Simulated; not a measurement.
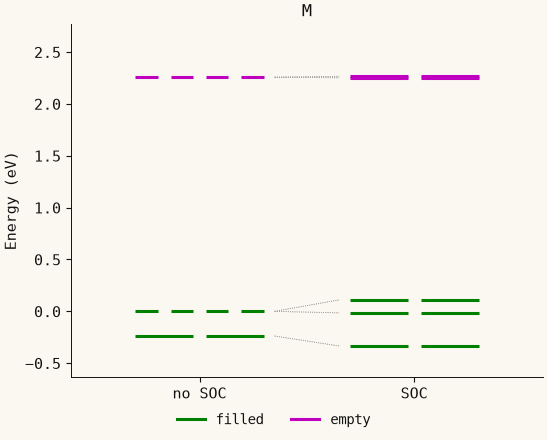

Levels at M, each bar one state with spin counted. Zero is the valence top without spin-orbit coupling, and the two sets are aligned on the mean of the six top valence states at M.

System: BaSrO₂ (ordered alloy on rocksalt lattice), space group P4/mmm (No. 123), 4 atoms in the cell, relaxed with r2SCAN; a = 3.800 Å, c = 5.368 Å (tetragonal axes). Run without spin-orbit coupling: PBE, built-in PAW set, 6×6×6 k mesh, 420 eV cutoff, Fermi-Dirac smearing of 0.02 eV. Run with it: PBE, built-in PAW set, 6×6×6 k mesh, 420 eV cutoff, fixed occupations. Neither carries moments.

Q: How does spin-orbit coupling change the valence top at M?

A: Without it a twofold level lies 0.238 eV above a single one. The coupling mixes them into three pairs, the lower two 0.125 and 0.444 eV under the top one.

Q: What happens to the direct gaps?

A: The vertical gap goes from 2.26 to 2.14 eV at M.

Q: And the smallest gap over all k points computed?

A: It narrows from 2.24 eV (valence top at M, conduction bottom at Γ) to 2.13 eV.

LDA, GGA and most meta-GGA functionals understate gaps. The cell was built by a generator and needn't be a form met in nature.

Of two timed runs behind this (inputs of 4 atoms), the shorter needed 4.4 s of wall time and the longer 19 s, on 2 threads of Arm Neoverse V2. Among them: PBE band structure, 4.4 s. Launch command: `dft run input.yaml --threads 2 --pin off --max-ram 2211MiB --backend cpu --events-out ev --progress --plain --runs-dir out`. The hosts were shared, so the times are rough. The program was a development build.
